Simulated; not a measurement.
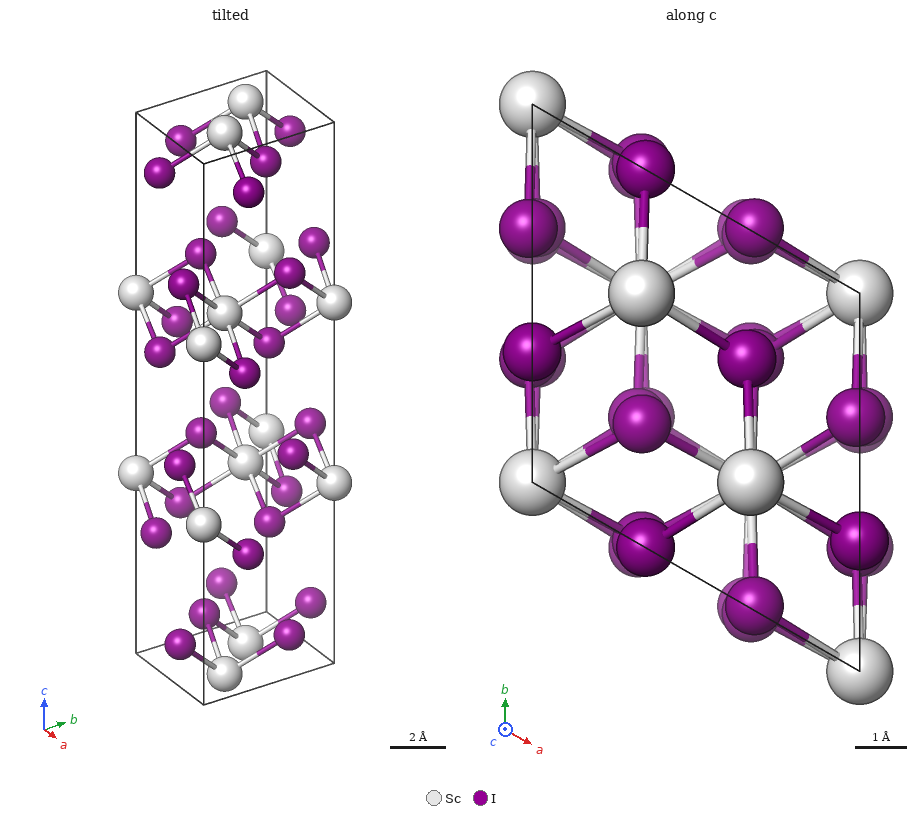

Figure: ball-and-stick view slightly off an axis and along the c axis. The lines enclose the conventional unit cell; boundary atoms appear with their images. Cell: a = 7.43 Å, b = 7.43 Å, c = 20.74 Å, α = 90.00°, β = 90.00°, γ = 120.00°.

About the cell: it is a generated cell, made by putting these elements into a known structure type (the compound may or may not exist in this form), and it is unrelaxed. It was run through an electronic-structure code as a DFT input.

Question: What can be read from this drawing?

Answer: Formula: ScI$_{3}$. It belongs to space group R-3 (No. 148) and has a rhombohedral (trigonal R) lattice. Cell content 6 Sc, 18 I; Z = 6. The neighbours of Sc are six I in an octahedral arrangement at about 2.9 Å. Each I atom has two Sc in a bent arrangement at about 2.9 Å around it. The bonds build ScI3 layers parallel to (001).

Method used: unnamed code, DFT, PAW plane waves, r2SCAN. It ran with a kinetic-energy cutoff of 500 eV, k-points about 0.26 Å⁻¹ apart, cold smearing of 0.15 eV, no spin polarisation.

Question: Classify it as metallic or gapped, with the value.

Answer: A semiconductor at this level, with a gap of 2.32 eV on the k-mesh.

Question: How charged are the atoms, by the Bader scheme?

Answer: Sc +1.82 e; I -0.61 e.

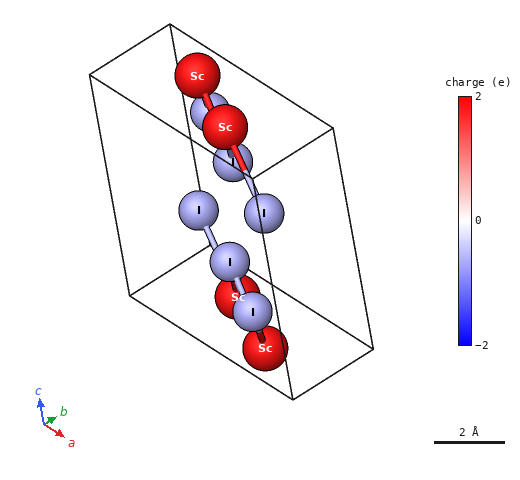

The atoms coloured by those charges. The run's cell of 8 atoms is drawn, so axes and origin can differ from the first picture.

Question: Does the calculation find this structure at rest?

Answer: No. The largest force is 0.26 eV/Å, on I. The pressure is -1.2 GPa, so the cell would contract.

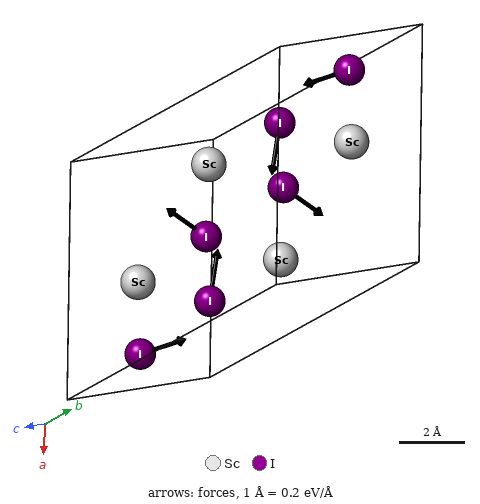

The forces as arrows. The run's cell of 8 atoms is drawn, so axes and origin can differ from the first picture.

The run behind this (8 atoms in its input) needed 3.7 min on one thread (processor not recorded). The program was a development build.
